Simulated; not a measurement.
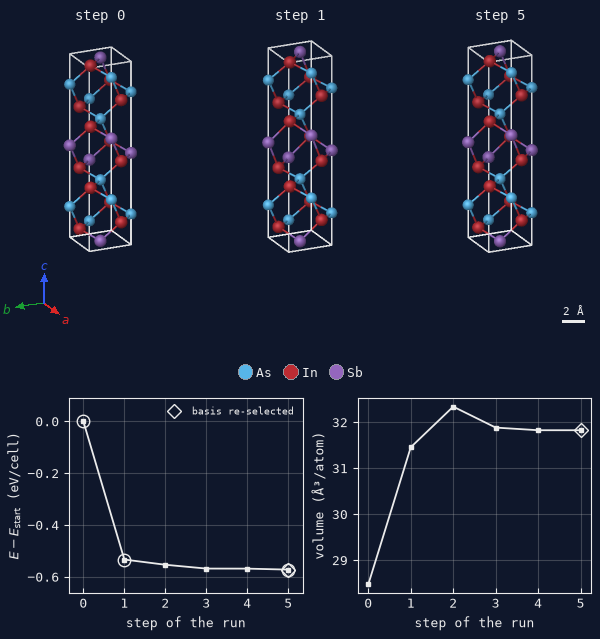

Frames of a relaxation of a crystal of In3SbAs2 (a generated structure, set up in I-4m2), marked on the history of the run. A ball-and-stick model of the conventional cell (2 times the calculation's cell), seen from a free direction. Lengths and directions refer to the drawn axes.

All numbers below come from DFT, PBE, plane waves, PAW. Settings: plane-wave cutoff 420 eV; k-point mesh 8 × 8 × 8; occupations fermi dirac; smearing width 0.02 eV; no spin polarisation; cell and atoms relaxed; force threshold 0.005 eV/Å.

Q: What happens along the run?

A: The largest moves relative to the cell, 0.15 Å, are those of In atoms. Largest moves by element: In 0.15 Å, As 0.07 Å. Sb stays in place. The drawn cell changes as follows: a = b 4.319 → 4.485 Å (+3.8 %), c 18.322 → 18.991 Å (+3.6 %); the volume changes by +11.8 %. Among the contacts that change: In–Sb 2.645 → 2.831 Å, As–In 2.645 → 2.704 Å. Among the angles between lasting bonds that change: Sb–In–Sb 109.5° → 104.8°, In–Sb–In 109.5° → 104.8°, In–As–In 109.5° → 112.2°. The space group stays I-4m2 (No. 119). The energy falls by 0.572 eV per cell of the calculation in 4 accepted moves (5 points after the start). The largest force component goes from 1.4 to 0.0047 eV/Å. Pressure: 6.87 GPa at the start and −0.02 GPa at the end. At 1 point the geometry stayed and the basis and grid were re-selected for the new cell (energy shift of 3.8 meV per cell of the calculation at most each time). From step 0 to 1: In atoms move most (0.20 Å), volume +10.5 %, energy −0.533 eV per cell of the calculation. From step 1 to 5: In atoms move most (0.06 Å), volume +1.2 %, energy −38.9 meV per cell of the calculation.

Cost: the PBE relaxation behind this (6 atoms in its input) took 40 s (wall time) on 4 threads of Intel Xeon 6975P-C (Granite Rapids), with a peak memory of 0.85 GiB. Command: `dft run input.yaml --threads 4 --pin off --max-ram 6451MiB --backend cpu --events-out ev --progress --plain --runs-dir out`. The host was shared, and the program was a development build.
